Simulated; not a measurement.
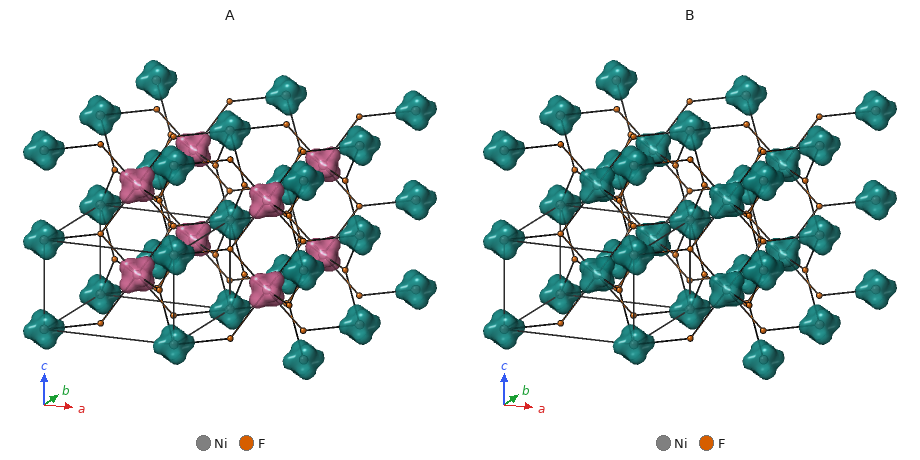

The picture shows: NiF₂. Spin density of two self-consistent states of the same cell, at +0.5 (teal) and −0.5 e/Å³ (pink).

Space group P4₂/mnm; built by placing these elements on a known structure type; computed pressure about −12 GPa in this cell; Hubbard U of 5.77 eV on Ni d only; spin-polarised.

Computed with an electronic-structure code, DFT, PAW plane waves, LDA+U.

The density is the valence pseudo-density of a PAW calculation; it isn't the true density close to the nuclei.

```
CELL_PARAMETERS angstrom
4.75194 0.00000 0.00000
0.00000 4.75194 0.00000
0.00000 0.00000 3.12370
ATOMIC_POSITIONS crystal
Ni 0.00000 0.00000 0.00000
Ni 0.50000 0.50000 0.50000
F 0.30400 0.30400 0.00000
F 0.69600 0.69600 0.00000
F 0.80400 0.19600 0.50000
F 0.19600 0.80400 0.50000
```

**Describe the two states. Which lies lower in energy?**

State A: antiferromagnetic in this solution, which needn't be the ground state, with nearest magnetic neighbours parallel and the sign changing further off; Ni: +1.7 μB and −1.7 μB in one cell of 6 atoms. State B: parallel moments (a ferromagnetic arrangement) in this solution; Ni: +1.7 μB (×2) in one cell of 6 atoms, with smaller moments on F (up to +0.09 μB). State A lies lower by 8 meV per atom.

Of two timed runs behind this (inputs of 6 atoms), the shorter needed 46 s of wall time and the longer 54 s, on one thread (processor not recorded). Launch command: `dft run input.yaml --threads 1 --pin off --max-ram 2560MiB --backend cpu --events-out ev --progress --plain --runs-dir out`. The program was a development build.
